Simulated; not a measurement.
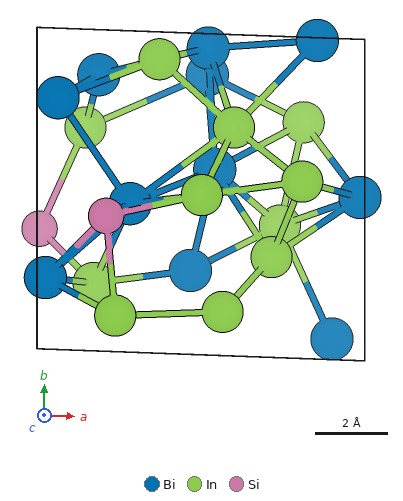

Starting frame of a dynamics run of an amorphous cell of composition In₁₁Si₂Bi₁₁ (24 atoms in the cell). It starts from the last geometry of an earlier run, with fresh velocities. The picture is a ball-and-stick view of the simulation cell, seen along the c axis. Bonds to atoms that aren't drawn are left out.

Method: DFT PBE, scalar-relativistic, plane waves, PAW.

Input
```yaml
crystal:
  lattice:
    - [9.161704, -0.162712, 0.143824]
    - [-0.162712, 8.976784, 0.185842]
    - [0.143824, 0.185842, 8.647142]
  atoms:
    - { symbol: Bi, position: [0.5195499748, 0.8718873715, 0.0311111186] }
    - { symbol: Bi, position: [0.5421738382, 0.5780812605, 0.3586310183] }
    - { symbol: Bi, position: [0.0643394399, 0.7835640023, 0.805029347] }
    - { symbol: Bi, position: [0.9851578639, 0.5080417047, 0.4259187078] }
    - { symbol: Bi, position: [0.0255900505, 0.2224949033, 0.7584187378] }
    - { symbol: Bi, position: [0.8551869221, 0.9914047641, 0.5159319082] }
    - { symbol: Bi, position: [0.8996171606, 0.0641381999, 0.1500024394] }
    - { symbol: Bi, position: [0.1886083177, 0.8596682977, 0.4087455529] }
    - { symbol: Bi, position: [0.4681706186, 0.2613000553, 0.2208657329] }
    - { symbol: Bi, position: [0.2840549908, 0.4621467834, 0.6510443989] }
    - { symbol: Bi, position: [0.5225685885, 0.9554195072, 0.3723260563] }
    - { symbol: In, position: [0.238704746, 0.1121629696, 0.9724680088] }
    - { symbol: In, position: [0.8091308501, 0.5506019224, 0.8344352497] }
    - { symbol: In, position: [0.5661319126, 0.1361096982, 0.8236855343] }
    - { symbol: In, position: [0.1725928076, 0.2111540269, 0.3682293764] }
    - { symbol: In, position: [0.8134938413, 0.7351540986, 0.0977658608] }
    - { symbol: In, position: [0.6009910617, 0.7109375334, 0.6598069785] }
    - { symbol: In, position: [0.1478148922, 0.6941909239, 0.1296238102] }
    - { symbol: In, position: [0.7154253607, 0.3121341144, 0.5828834096] }
    - { symbol: In, position: [0.3736296853, 0.9148814217, 0.6849608191] }
    - { symbol: In, position: [0.5028029116, 0.4970807032, 0.9449628389] }
    - { symbol: In, position: [0.7408621898, 0.4116108855, 0.155945965] }
    - { symbol: Si, position: [0.2109194608, 0.4214616704, 0.9627399251] }
    - { symbol: Si, position: [0.0078550386, 0.3739569306, 0.1520672045] }
  symmetry: { detect: false }
basis:
  ecutwfc: 420
  xc_grid: 1
kpoints:
  mp_grid: { grid: [1, 1, 1], shift: [0.25, 0.25, 0.25] }
hamiltonian:
  xc: pbe
scf:
  occupations: { method: fermi_dirac, width: 0.062 }
  lower_state_search: "off"
  convergence: { dr2_threshold: 1.0e-05 }
output:
  forces: true
  stress: true
md:
  timestep: 3.0
  n_steps: 40
  ensemble: nvt_langevin
  friction: 0.03
  temperature: 720.0
  initial_velocities: maxwell_boltzmann
  seed: 52920
```

Run as
```bash
dft run input.yaml --threads 2 --pin off --max-ram 5120MiB --backend cpu --events-out ev --progress --plain --runs-dir out
```

### What does the trajectory do?

Over the second half the temperature averages 780 K (spread ±69 K). The potential energy in the second half lies on average 14.6 meV per atom below the first frame. The mean pressure there is 4.3 GPa. In the second half of the run the atoms are, in the root-mean-square, this far from where they began (common drift taken out): Si 0.28 Å, In 0.23 Å, Bi 0.19 Å. The run lasts only 120 fs, too short to tell vibration from diffusion.

Along the run (each row but the first and the last is the mean over the interval that it begins):

| time (fs) | potential energy (meV/atom) | T (K) | p (GPa) |
| --- | --- | --- | --- |
| 0.0 | 0.0 | 690 | 4.3 |
| 18.0 | -3.8 | 627 | 4.3 |
| 36.0 | -5.5 | 818 | 4.4 |
| 54.0 | -7.6 | 810 | 4.5 |
| 72.0 | -13.0 | 787 | 4.4 |
| 90.0 | -13.2 | 709 | 4.3 |
| 108.0 | -17.6 | 805 | 4.3 |

The paths of the atoms, magnified 2 times:

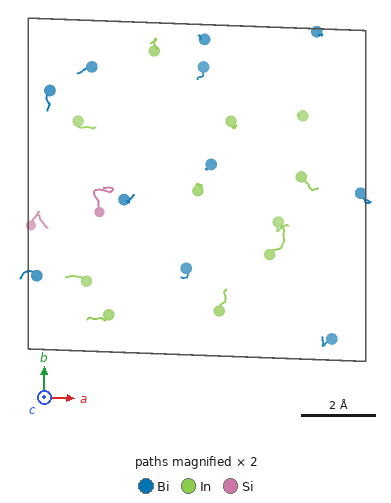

Cost: 5.4 min on 2 threads of Arm Neoverse V1 (shared host), peak memory 1 GiB.
